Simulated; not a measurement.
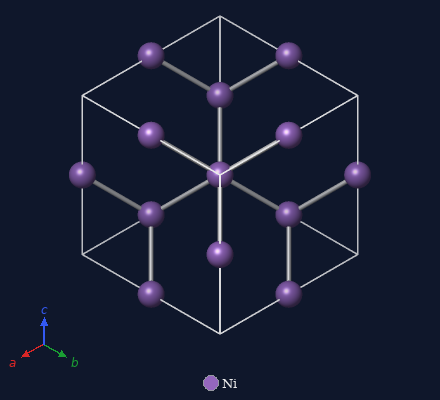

Ni (Fd-3m, No. 227): the end point of a relaxation with DFT, RPBE, plane waves (420 eV) with PAW, scalar-relativistic; the starting structure was generated, so it need not be a known form of this composition.

```cif
data_structure
_symmetry_space_group_name_H-M 'P 1'
_symmetry_Int_Tables_number 1
_cell_length_a 5.1607
_cell_length_b 5.1607
_cell_length_c 5.1607
_cell_angle_alpha 90.000
_cell_angle_beta 90.000
_cell_angle_gamma 90.000
_cell_volume 137.45
loop_
_atom_site_label
_atom_site_type_symbol
_atom_site_fract_x
_atom_site_fract_y
_atom_site_fract_z
_atom_site_occupancy
Ni1 Ni 0.75000 0.75000 0.75000 1
Ni2 Ni 0.00000 0.50000 0.00000 1
Ni3 Ni 0.75000 0.25000 0.25000 1
Ni4 Ni 0.00000 0.00000 0.50000 1
Ni5 Ni 0.25000 0.75000 0.25000 1
Ni6 Ni 0.50000 0.50000 0.50000 1
Ni7 Ni 0.25000 0.25000 0.75000 1
Ni8 Ni 0.50000 0.00000 0.00000 1
```

Q: What will a Z-contrast image along [111] show? The image is simulated as a sum over atoms of Z^1.7, blurred by a 1.25 Å probe (no channelling). The display is stretched by a gamma of 0.65; percentages refer to the linear signal.

A: The columns repeat on a hexagonal net with a repeat of 2.11 Å (plane group p6mm). All columns are alike (Ni). The shortest distance between visible columns is 2.11 Å in projection. Along the beam the structure repeats every 8.94 Å (by the cell; the image doesn't show it).

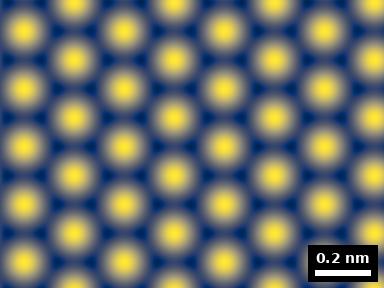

The simulated image.

Cost: the RPBE relaxation behind this (2 atoms in its input) needed 11 s of wall time on 2 threads of Arm Neoverse N1. The host was shared, and the program was a development build.
